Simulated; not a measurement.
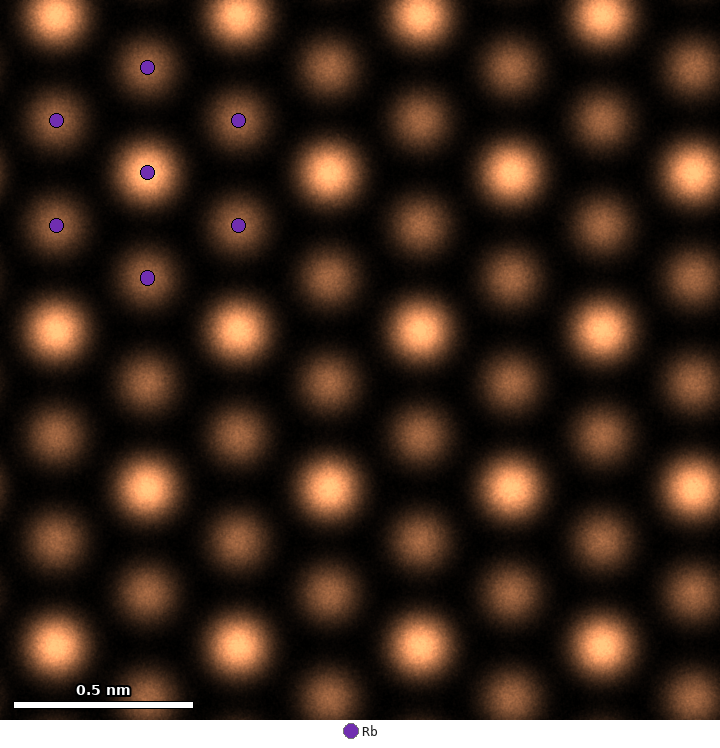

HAADF-like image of Rb (P6_3/mmc, No. 194) along [001]. Simulated incoherent Z contrast: every atom adds Z^1.6 spread by a probe of 1.30 Å full width; channelling and multiple scattering are left out. Shot noise was added. Structure: coordinates from a relaxation with DFT, BLYP, plane waves (420 eV) with PAW, scalar-relativistic; the starting structure was generated, so it need not be a known form of this composition.

Coloured dots in one corner mark the columns of the model.

Question: Interpret the image.

Answer: The columns repeat on a hexagonal net with a repeat of 5.12 Å (plane group p6mm). The brightest columns hold 2 Rb per repeat; in falling brightness follow 1 Rb (about 50 %). Brightness is counted from the darkest point of the image. The shortest distance between visible columns is 2.95 Å in projection. Along the beam the structure repeats every 16.88 Å (by the cell; the image doesn't show it).

Timing: the BLYP relaxation behind this (4 atoms in its input) took 30 s of wall time on 2 threads (processor not recorded). The program was a development build.
